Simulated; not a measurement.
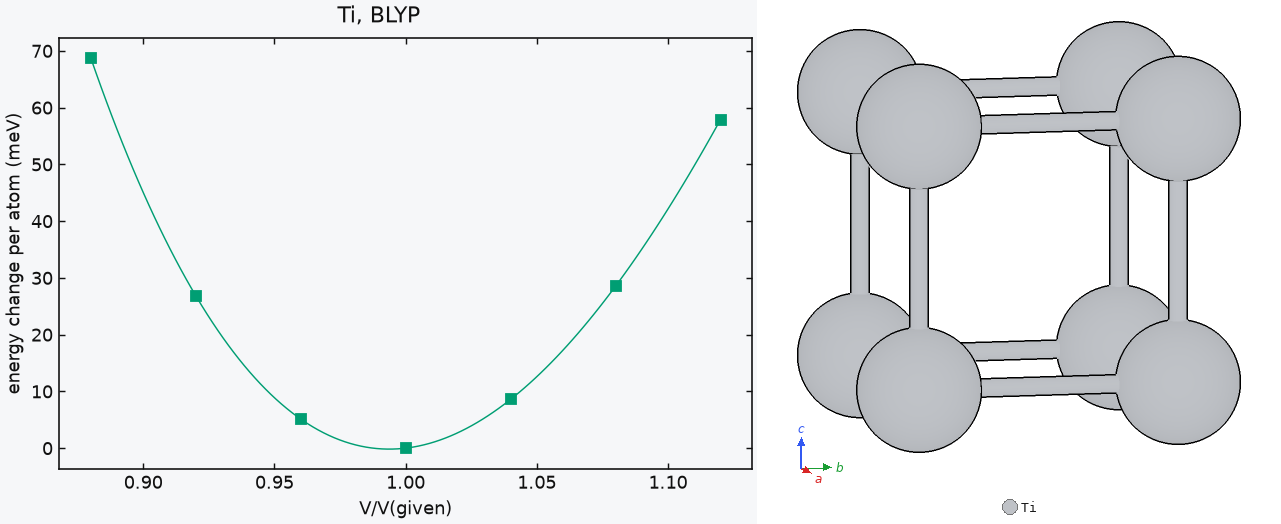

Plotted: energy change per atom against V/V(given) for Ti, space group Pm-3m (No. 221). The conventional cell is drawn beside the plot.

Structure:
```cif
data_structure
_symmetry_space_group_name_H-M 'P 1'
_symmetry_Int_Tables_number 1
_cell_length_a 2.6743
_cell_length_b 2.6743
_cell_length_c 2.6743
_cell_angle_alpha 90.000
_cell_angle_beta 90.000
_cell_angle_gamma 90.000
_cell_volume 19.13
loop_
_atom_site_label
_atom_site_type_symbol
_atom_site_fract_x
_atom_site_fract_y
_atom_site_fract_z
_atom_site_occupancy
Ti1 Ti 0.00000 0.00000 0.00000 1
```

Computed with an electronic-structure code: plane-wave DFT, scalar-relativistic PAW made under PBE with cores redone for the functional, no dispersion; the given relaxed cell is scaled uniformly, energy at zero smearing counts from the unscaled cell, pressure at the given Fermi-Dirac smearing is positive in compression. Level: BLYP, no spin polarisation.

- wave cutoff: 420 eV
- smearing width: 0.1 eV
- k mesh: 13×13×13

V(given) is 19.13 Å³/atom.

From this curve and the settings, what does the calculation give for the pressure at the same points?

The pressure falls from 11.36 GPa at V/V(given) 0.88 to −6.73 GPa at 1.12, and changes sign near 1.00.

```
V/V(given)  pressure (GPa)
      0.88           11.36
      0.92            6.76
      0.96            2.97
      1.00           -0.17
      1.04           -2.78
      1.08           -4.94
      1.12           -6.73
```

Time and hardware: 7 timed runs behind this (BLYP equation of state) took 0.7 to 0.93 s of wall time each (median 0.73 s), on 2 threads of Arm Neoverse V1. The hosts were shared, and the program was a development build.
